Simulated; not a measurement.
# Ti₈Al₇: what the fields show

Input

```
crystal:
  lattice:
    - [0.000499, 5.682085, 3.944225]
    - [5.681738, 0.000257, -3.943912]
    - [-5.681838, -0.000639, -3.944051]
  atoms:
    - { symbol: Ti, position: [0.0004309357, 0.5056925331, 0.5060259353] }
    - { symbol: Ti, position: [0.502915246, 0.2569901654, 0.257305252] }
    - { symbol: Ti, position: [0.0004232089, 0.7456453604, 0.2434571977] }
    - { symbol: Ti, position: [0.0004179158, 0.256972423, 0.7547827116] }
    - { symbol: Ti, position: [0.5029091546, 0.0081984821, 0.5060461212] }
    - { symbol: Ti, position: [0.5029145815, 0.4968786209, 0.9947197993] }
    - { symbol: Ti, position: [0.0004370786, 0.9944130887, 0.9947399182] }
    - { symbol: Ti, position: [0.5029206715, 0.7456239759, 0.7459420011] }
    - { symbol: Al, position: [0.2452613938, 0.2480861815, 0.4971770553] }
    - { symbol: Al, position: [0.7516431536, 0.0012881342, 0.2503646447] }
    - { symbol: Al, position: [0.2516534065, 0.5012981906, 0.2503626131] }
    - { symbol: Al, position: [0.2516550895, 0.0012870238, 0.7503772586] }
    - { symbol: Al, position: [0.7516952793, 0.7545246907, 0.4971816275] }
    - { symbol: Al, position: [0.7516785299, 0.2480864915, 0.0035970499] }
    - { symbol: Al, position: [0.2581329682, 0.7545360305, 0.0036100569] }
basis:
  ecutwfc: 420
kpoints:
  mp_grid: { grid: [6, 6, 6] }
hamiltonian:
  xc: pbe
scf:
  occupations: { method: gaussian, width: 0.1 }
  n_extra_bands: 8
output:
  forces: true
  stress: true
  eigenvalues: true
  populations: true
  dos:
    method: { smearing: { sigma: 0.1, scheme: gaussian } }
    projected: true
    de: 0.02
  write_density: true
  write_potential: true
  elf: true
  volumetric_format: npy
```

Run with:

```sh
dft run input.yaml --threads 4 --pin off --max-ram 9216MiB --backend cpu --events-out ev --progress --plain --runs-dir out
```

Below, planes, directions and counts refer to the conventional cell (a = 8.03 Å, b = 8.04 Å, c = 7.89 Å, α = 90.00°, β = 90.00°, γ = 90.00°).

Space group I4/mmm (the run itself found P1); a generated structure, not necessarily the stable one; computed without spin polarisation.

Level of theory: DFT PBE, scalar-relativistic, plane waves, PAW.

The density is the valence pseudo-density of a PAW calculation; it isn't the true density close to the nuclei.

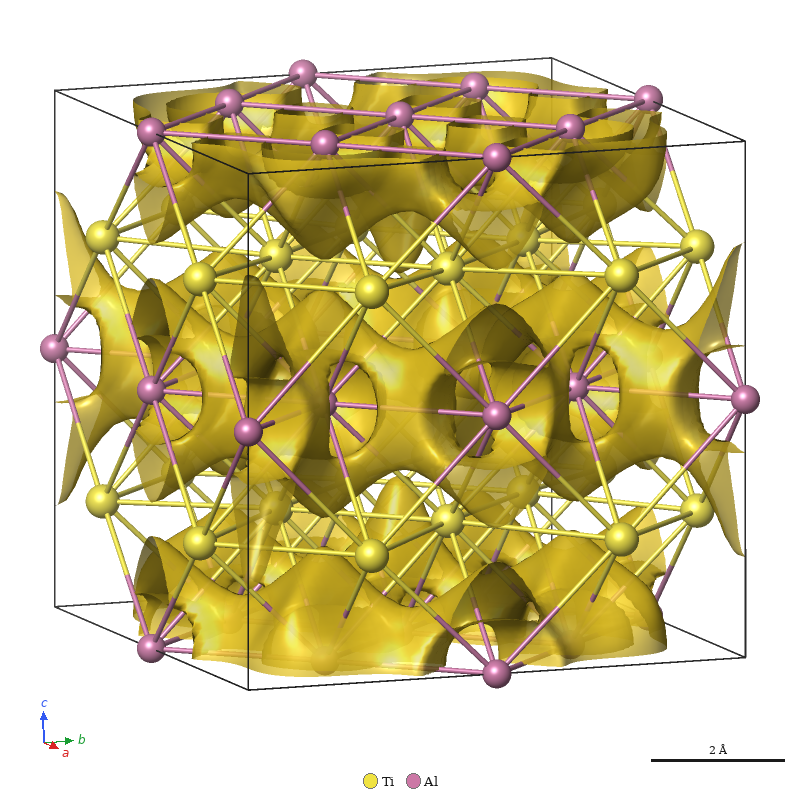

Figure 1. Isosurface of the electron localisation function at 0.6 (yellow), seen slightly off an axis. Core shells and regions of very low density are left out. Sticks mark near contacts.

Identify the bonds, lone pairs and shells in this picture.

Answer. At this value the surface marks out sheets that run through the cell in two directions, counted in one cell of 30 atoms. Any copies at cell faces, edges or corners count once. Along the contacts the grid gives the following. Ti–Al (2.79 Å): the ELF is about 0.35 at the midpoint. Al–Al (2.80 Å): the ELF peaks at about 0.70 between the atoms.

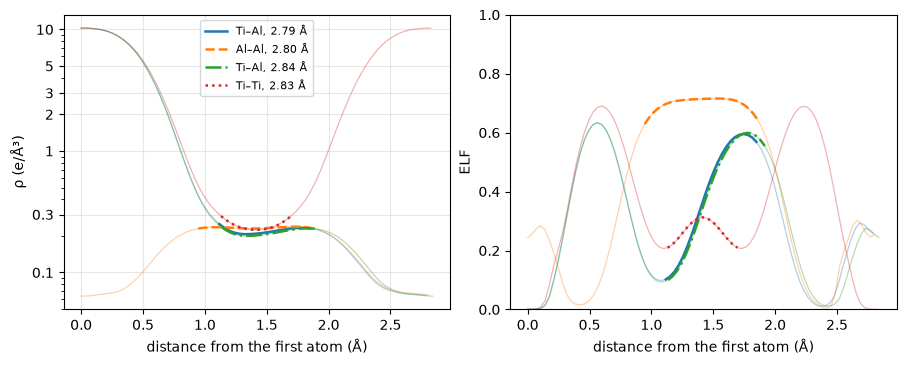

Figure 2. Valence pseudo-density and ELF along straight lines between neighbouring atoms. Thin, pale parts lie inside the atomic spheres.

Compare the contacts.

Answer. Ti–Al (2.79 Å): the density is about 0.21 e/Å³ at the midpoint; the ELF is about 0.35 at the midpoint.
Al–Al (2.80 Å): ρ at the midpoint is about 0.23 e/Å³; the ELF peaks at about 0.70 between the atoms.
Ti–Al (2.84 Å): the density is about 0.2 e/Å³ at the midpoint; the ELF is about 0.35 at the midpoint.
Ti–Ti (2.83 Å): ρ at the midpoint is about 0.22 e/Å³; the ELF is about 0.30 at the midpoint.

Does the calculation make it a metal, or give it a gap?

Answer. It is metallic or semimetallic at this level of theory: no gap opens.

Run time: the PBE single point behind this (15 atoms in its input) took 82 s of wall time on 4 threads of Arm Neoverse V2, with a peak memory of 1.5 GiB. The host was shared, so the time is rough. The program was a development build.
